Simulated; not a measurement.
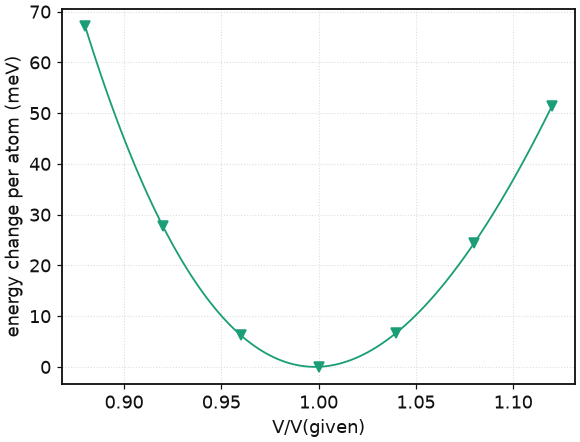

The picture above shows the energy change per atom against V/V(given) for Lu, space group Im-3m (No. 229).

Starting cell:
```
CELL_PARAMETERS angstrom
-1.94891 1.94891 1.94891
1.94891 -1.94891 1.94891
1.94891 1.94891 -1.94891
ATOMIC_POSITIONS crystal
Lu 0.00000 0.00000 0.00000
```

Computed with an electronic-structure code: plane-wave DFT, scalar-relativistic PAW made under PBE with cores redone for the functional, no dispersion; the given relaxed cell is scaled uniformly, energy at zero smearing counts from the unscaled cell, pressure at the given Fermi-Dirac smearing is positive in compression. Level: r2SCAN, no spin polarisation.

| setting | value |
| --- | --- |
| wave cutoff | 500 eV |
| smearing width | 0.1 eV |
| k mesh | 13×13×13 |

V(given) is 29.61 Å³/atom.

From this curve and the settings, what does the calculation give for the pressure at the same points?

The pressure falls from 6.80 GPa at V/V(given) 0.88 to −4.26 GPa at 1.12, and changes sign near 1.00.

```tsv
V/V(given)	pressure (GPa)
0.88	6.80
0.92	4.15
0.96	1.90
1.00	-0.01
1.04	-1.65
1.08	-3.05
1.12	-4.26
```

Run times: 7 timed runs behind this (r2SCAN equation of state) took 5.9 to 13 s of wall time each (median 9.3 s), on one thread of Intel Xeon Platinum 8259CL (Skylake/Cascade Lake). Launch command: `dft run input.yaml --threads 1 --pin off --max-ram 3584MiB --backend cpu --events-out ev --progress --plain --runs-dir out`. The hosts were shared, and the program was a development build.
